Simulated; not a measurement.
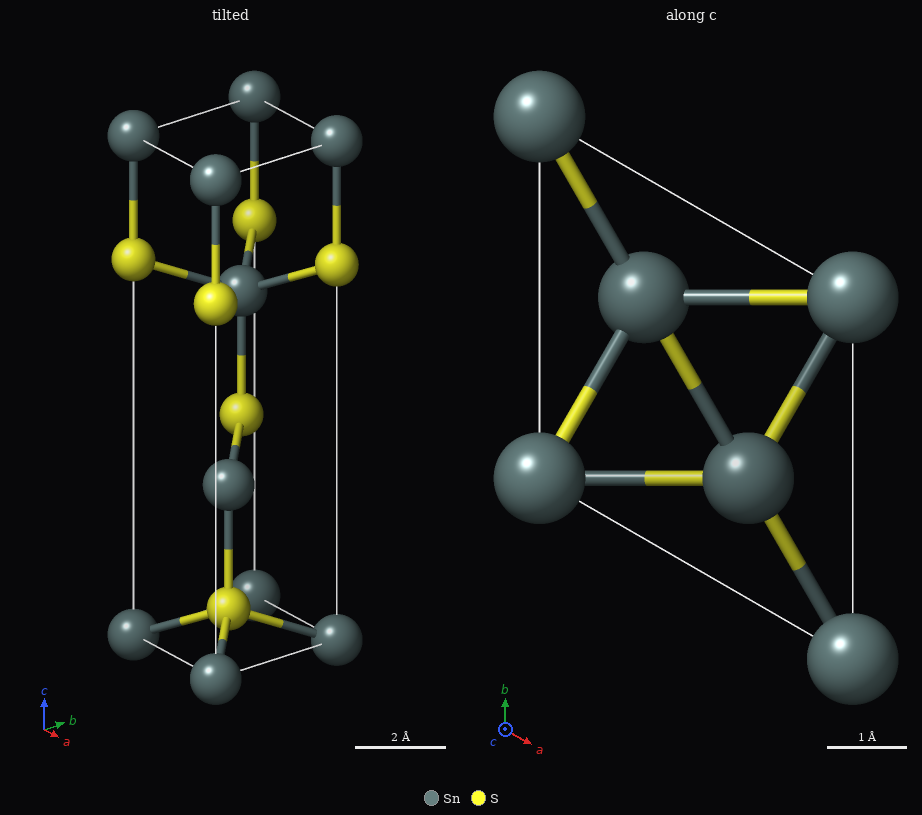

Ball-and-stick representation of a periodic structure, projected slightly off an axis and along the c axis. One conventional unit cell is framed, with atoms on its boundary repeated.

SnS, space group R3m (No. 160), a = 4.582 Å, b = 4.582 Å, c = 11.505 Å, α = 90.00°, β = 90.00°, γ = 120.00°. The initial geometry was a structure type filled with these elements by a generator (whether the compound takes this form wasn't checked). The cell was then strained or its atoms displaced on purpose. It went into a calculation with the program.

This one geometry was computed with an electronic-structure code (DFT, plane waves, PAW) at three levels of theory: r2SCAN, PBE and HSE06. It was relaxed with r2SCAN and then strained.

How does the band gap change with the level of theory?

PBE: a gap of 0.20 eV, indirect; r2SCAN: a gap of 0.25 eV, indirect; HSE06: a gap of 0.58 eV, indirect.

Collect the results in a table.

| level | cutoff (eV) | k-mesh of the run's cell | gap (eV) | pressure (GPa) |
| --- | --- | --- | --- | --- |
| r2SCAN | 500 | 8×8×8 | 0.25 | -0.9 |
| PBE | 420 | 8×8×8 | 0.20 | -0.1 |
| HSE06 | 420 | 6×6×6 | 0.58 | -0.7 |

Gaps are taken on the k-mesh, the band path or extra points of each run.

Wall time of the runs with 2 atoms in the input: PBE single point, 4.3 s; r2SCAN single point, 9.4 s; HSE06 single point, 93 s. They ran on 2 threads (processor not recorded). The times give a sense of scale, and aren't a controlled comparison. The program was a development build.
